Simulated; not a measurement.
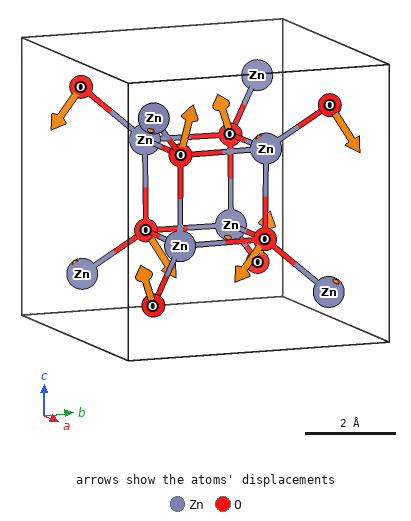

One vibrational mode of solid ZnO (a generated structure) at the zone centre. The orange arrows give the relative displacements of the atoms. The picture is a ball-and-stick view of the conventional cell (2 times the calculation's cell), seen slightly off an axis. Lengths and directions refer to the drawn axes.

All numbers below come from DFT PBE, scalar-relativistic, plane waves, PAW.

Input file:
```yaml
crystal:
  lattice:
    - [-3.1353074765, 3.1353074765, 3.1353074765]
    - [3.1353074765, -3.1353074765, 3.1353074765]
    - [3.1353074765, 3.1353074765, -3.1353074765]
  atoms:
    - { symbol: Zn, position: [0.3296092822, 0.3296092822, 0.3296092822] }
    - { symbol: Zn, position: [0.0, 0.0, 0.6703907178] }
    - { symbol: Zn, position: [0.0, 0.6703907178, 0.0] }
    - { symbol: Zn, position: [0.6703907178, 0.0, 0.0] }
    - { symbol: O, position: [0.6762741685, 0.6762741685, 0.6762741685] }
    - { symbol: O, position: [0.0, 0.0, 0.3237258315] }
    - { symbol: O, position: [0.0, 0.3237258315, 0.0] }
    - { symbol: O, position: [0.3237258315, 0.0, 0.0] }
basis:
  ecutwfc: 420
kpoints:
  mp_grid: { grid: [6, 6, 6] }
hamiltonian:
  xc: pbe
scf:
  occupations: { method: fixed }
output:
  eigenvalues: true
phonons:
  method: dfpt
  dielectric: true
  rigid_motions: translations
  eigenvectors: true
```

Launched with:
```bash
dft run input.yaml --threads 1 --pin off --max-ram 2560MiB --backend cpu --events-out ev --progress --plain --runs-dir out
```

Frequencies are those without the non-analytic (LO–TO) term.

### Give the symmetry, activity and frequency of this mode.

This is the E mode (doubly degenerate; one member of the set is drawn) at 309 cm⁻¹, optical level 5 of 9, counted from below, Raman-active by symmetry. Atoms of one kind move against one another, with no net shift of any sublattice; the kinetic energy is shared as O 98 %, Zn 2 %.

Run time: the PBE phonon run behind this needed 5.5 min (wall time) on one thread of Arm Neoverse V2, with a peak memory of 1.7 GiB. The host was shared with other jobs. The program was a development build.
